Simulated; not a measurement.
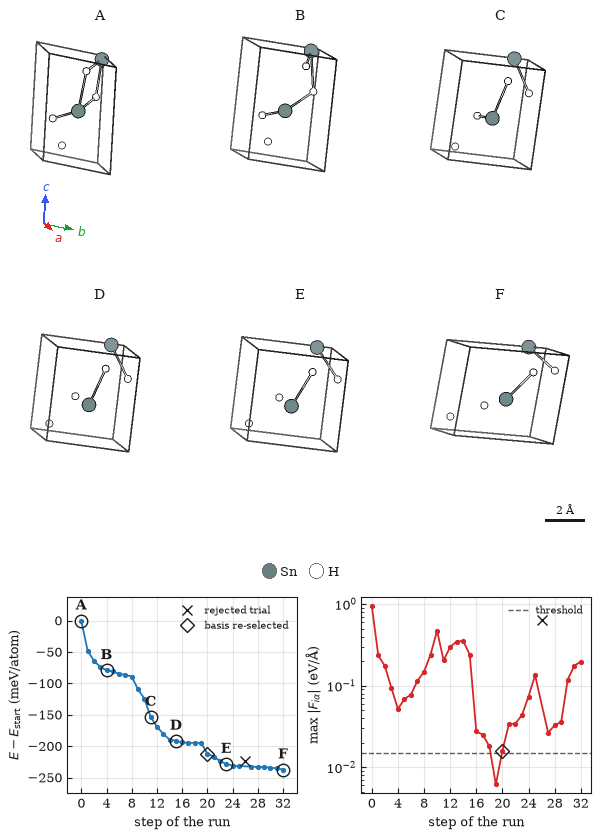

Frames of a relaxation of crystalline SnH2 (built on the cadmium chloride_166 type) (coarse preliminary run), marked on the history of the run. A ball-and-stick model of the cell of the calculation, reduced to other axes, seen slightly off an axis. Lengths and directions refer to the drawn axes.

Method: DFT PBE, scalar-relativistic, plane waves, PAW.

Input
```yaml
crystal:
  lattice:
    - [-2.63899478, -0.0181617924, -2.6615260623]
    - [-2.642909952, -2.7026997292, -0.0142466204]
    - [-5.1261787195, 2.5573051651, 2.5278770142]
  atoms:
    - { symbol: Sn, position: [0.5521195255, 0.483432864, 0.4784204923] }
    - { symbol: Sn, position: [0.9892890545, 0.9701733594, 0.0336950942] }
    - { symbol: H, position: [0.9056368924, 0.8765352906, 0.3786672135] }
    - { symbol: H, position: [0.3317444233, 0.4089365112, 0.8850214645] }
    - { symbol: H, position: [0.623004172, 0.6066156791, 0.1111530559] }
    - { symbol: H, position: [0.0982059323, 0.1543062957, 0.6130426795] }
basis:
  ecutwfc: 420
kpoints:
  mp_grid: { grid: [8, 8, 8] }
hamiltonian:
  xc: pbe
scf:
  occupations: { method: gaussian, width: 0.1 }
output:
  forces: true
  stress: true
  eigenvalues: true
relax:
  adjacent_minimum: "off"
  f_tol: 0.015
  max_steps: 120
  cell: { stress_tol: 0.15 }
```

Launched with:
```bash
dft run input.yaml --threads 1 --pin off --max-ram 2560MiB --backend cpu --events-out ev --progress --plain --runs-dir out
```

### What happens along the run?

The run was cut off at its time limit before the relaxation converged, so the last structure is only a point on the way. H4 moves most relative to the cell: 1.60 Å roughly along [1 −3 1]. By element the largest moves are H 1.60 Å, Sn 0.94 Å. The drawn cell changes as follows: a 3.748 → 4.762 Å (+27.1 %), b 3.770 → 5.489 Å (+45.6 %), c 6.262 → 5.917 Å (−5.5 %), α 89.6° → 75.0°, β 73.3° → 56.2°, γ 60.4° → 56.8°; the volume changes by +47.7 %. Some distances before and after: Sn2–H5 2.210 → 4.466 Å, Sn1–H3 2.288 → 4.512 Å, Sn2–H4 2.171 → 3.708 Å, Sn1–H3 (another image) 2.307 → 3.809 Å. Near contacts open: Sn1–H6 (2.08 → 3.15 Å). The space group stays P1 (No. 1). After 30 accepted moves (32 points after the start) the energy has fallen by 237 meV per atom. Largest force component: 0.95 eV/Å at the start, 0.2 eV/Å at the end. The pressure goes from 4.54 to −0.31 GPa. The line search rejected the trial step at point 26 of the run, counted from 0. At 1 point the geometry stayed and the basis and grid were re-selected for the new cell (energy shift of 17.2 meV per atom at most each time). Energy changes below include the shifts from bases selected anew. From step 0 to 4: Sn atoms move most (0.39 Å), volume +15.2 %, energy −79.1 meV per atom. From step 4 to 11: H4 moves most (0.89 Å), volume +2.8 %, energy −74.4 meV per atom. From step 11 to 15: H4 moves most (0.36 Å), volume +12.4 %, energy −38.0 meV per atom. From step 15 to 23: H atoms move most (0.11 Å), volume +9.7 %, energy −36.9 meV per atom. From step 23 to 32: H6 moves most (0.61 Å), volume +1.2 %, energy −8.9 meV per atom.

```
step  E − E(0), meV/atom  largest force component, eV/Å  pressure, GPa  volume, Å³/atom                      note
   0                0.00                         0.9549           4.54           12.112                          
   1              -47.81                         0.2345           1.20           12.650                          
   2              -63.89                         0.1745          -0.90           13.540                          
   3              -73.75                         0.0944           0.50           13.628                          
   4              -79.08                         0.0520           0.14           13.953                          
   5              -81.10                         0.0685           0.02           14.138                          
   6              -84.83                         0.0779          -0.03           14.147                          
   7              -86.58                         0.1150           0.06           14.131                          
   8              -89.10                         0.1478           0.01           14.168                          
   9             -109.69                         0.2408           0.12           14.307                          
  10             -124.23                         0.4708          -0.60           14.311                          
  11             -153.44                         0.2040           1.05           14.340                          
  12             -169.07                         0.2984           1.13           14.674                          
  13             -180.48                         0.3476           0.00           15.353                          
  15             -191.44                         0.2397          -0.36           16.120                          
  16             -194.15                         0.0276           0.05           15.862                          
  17             -194.59                         0.0251          -0.01           15.891                          
  18             -194.69                         0.0181          -0.05           15.873                          
  19             -194.74                         0.0062          -0.02           15.851                          
  20             -211.92                         0.0160           1.15           15.851  same geometry, new basis
  22             -223.62                         0.0344           0.67           17.095                          
  23             -228.30                         0.0439           0.30           17.678                          
  24             -230.90                         0.0737           0.00           18.178                          
  25             -231.68                         0.1343           0.33           18.264                          
  26             -224.00                         0.6356          -0.44           18.456                  rejected
  27             -232.62                         0.0265          -0.01           18.430                          
  29             -233.36                         0.0360          -0.10           18.358                          
  30             -234.09                         0.1190           0.03           18.218                          
  31             -235.55                         0.1751          -0.08           18.111                          
  32             -237.19                         0.1977          -0.31           17.894
```

Time and hardware: the PBE cell relaxation behind this (6 atoms in its input) was stopped at its time limit after 12 min of wall time on one thread of Intel Xeon 6975P-C (Granite Rapids), with a peak memory of 0.75 GiB. The host was shared with other jobs. The program was a development build.
